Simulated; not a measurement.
This input was run:

```
crystal:
  lattice:
    - [-2.0650625314, 2.0650625314, 4.7074871169]
    - [2.0650625314, -2.0650625314, 4.7074871169]
    - [2.0650625314, 2.0650625314, -4.7074871169]
  atoms:
    - { symbol: Lu, position: [0.0, 0.0, 0.0] }
    - { symbol: Ru, position: [0.75, 0.25, 0.5] }
    - { symbol: Ru, position: [0.25, 0.75, 0.5] }
    - { symbol: Si, position: [0.3710145081, 0.3710145081, 0.0] }
    - { symbol: Si, position: [0.6289854919, 0.6289854919, 0.0] }
basis:
  ecutwfc: 420
  ecutrho_ratio: 4
kpoints:
  mp_grid: { grid: [8, 8, 8] }
  band_path:
    path:
      - [[0.0, 0.0, 0.0], [0.0, 0.0, 0.5], [0.25, 0.25, 0.25], [0.0, 0.5, 0.0], [0.0, 0.0, 0.0], [0.5, 0.5, -0.5], [0.2981092, 0.7018908, -0.2981092]]
      - [[-0.2981092, 0.2981092, 0.2981092], [0.0, 0.0, 0.0]]
      - [[0.0, 0.0, 0.5], [-0.0962184, 0.0962184, 0.5]]
      - [[0.5, 0.5, -0.0962184], [0.5, 0.5, -0.5]]
    npoints: 10
hamiltonian:
  xc: pbe
scf:
  occupations: { method: gaussian, width: 0.05 }
output:
  forces: true
  stress: true
  eigenvalues: true
  populations: true
  hubbard: { sites: [{ species: Lu, l: f }] }
  eigenstates:
    nscf_kmesh: { grid: [12, 12, 12] }
    de_dk: true
    e_range: [-2.5, 2.5]
  write_density: true
  write_potential: true
  elf: true
  volumetric_format: npy
magnetization:
  noncollinear: true
  spin_orbit: true
```

Command:
```bash
dft run input.yaml --threads 8 --pin off --max-ram 15360MiB --backend cpu --events-out ev --progress --plain --runs-dir out
```

What does the calculation give for the electronic structure? The path is Γ–X–P–N–Γ–M–S|S0–Γ|X–R|G–M.

A metal: 8 spinor bands cross the Fermi level along this path (the two partners of a degenerate pair count as two). Bands cross the Fermi level on Γ–X, P–N, Γ–M, M–S, S0–Γ, X–R and G–M, and not on X–P and N–Γ. At N the nearest levels lie 0.20 eV below and 0.97 eV above the Fermi level.

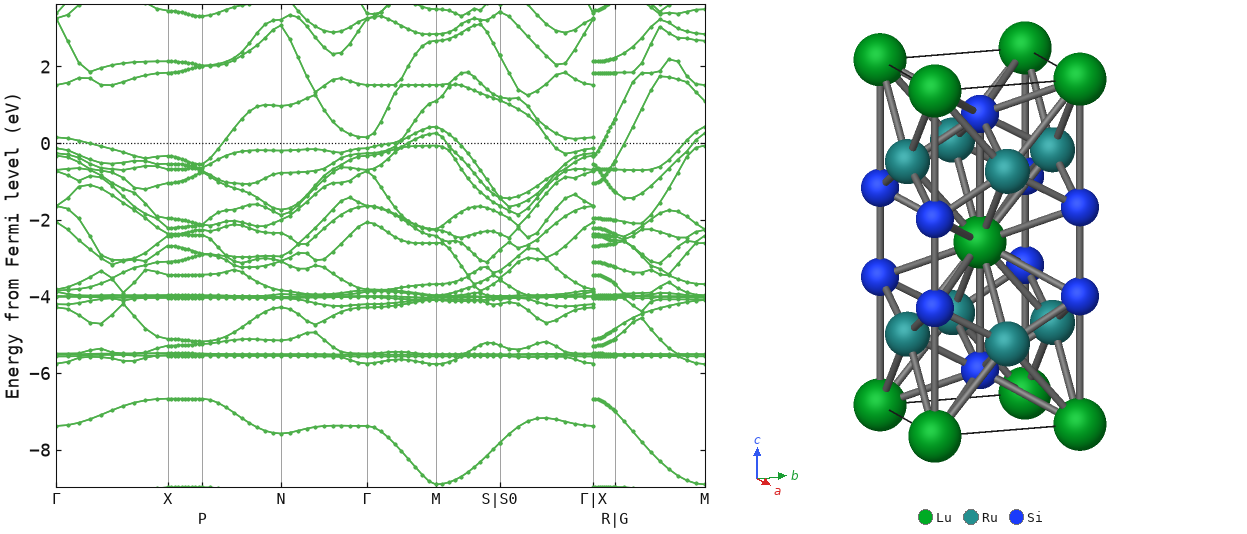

Band structure, beside the structure. Energies are counted from the Fermi level.

Cost: the PBE single point with spin-orbit coupling behind this (5 atoms in its input) took 1.7 min of wall time on 8 threads of Arm Neoverse V1, with a peak memory of 1.9 GiB. The host was shared with other jobs. The program was a development build.
